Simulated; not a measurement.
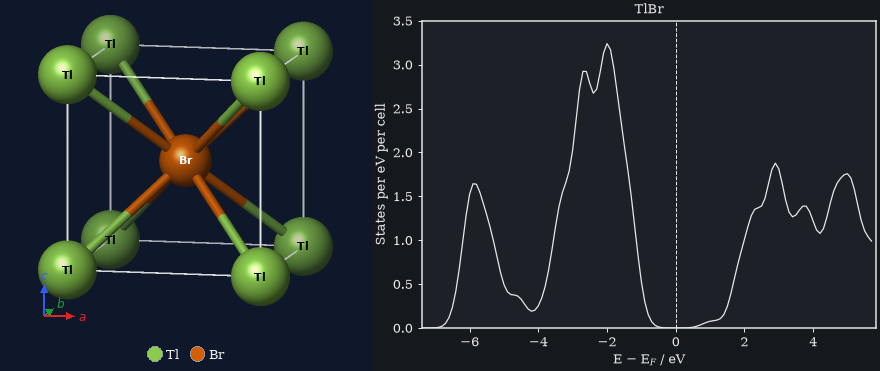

Density of states, beside the structure. Energies are counted from the Fermi level. The DOS curve is built from the levels of the k mesh with Gaussians 0.55 eV wide, which also blur the band edges; ripples of that width can come from the mesh.

System: CsCl-type TlBr, space group Pm-3m, 2 atoms in the cell, relaxed with r2SCAN.

```xyz
2
Lattice="3.9949 0.0000 0.0000 0.0000 3.9949 0.0000 0.0000 0.0000 3.9949" Properties=species:S:1:pos:R:3 pbc="T T T"
Tl    0.0000    0.0000    0.0000
Br    1.9975    1.9975    1.9975
```

Method: PBE, built-in PAW set, no spin polarisation, no spin-orbit coupling, 6×6×6 k mesh, 420 eV cutoff, Fermi-Dirac smearing of 0.02 eV.

### Is there a gap at the Fermi level, and how wide?

There is a gap; over the k points computed it is 1.88 eV (direct to within 0.02 eV).

Spin-orbit coupling is left out, which matters for Tl and Br.

Timing: the PBE band structure behind this (2 atoms in its input) took 1.5 s of wall time on 2 threads (processor not recorded). The program was a development build.
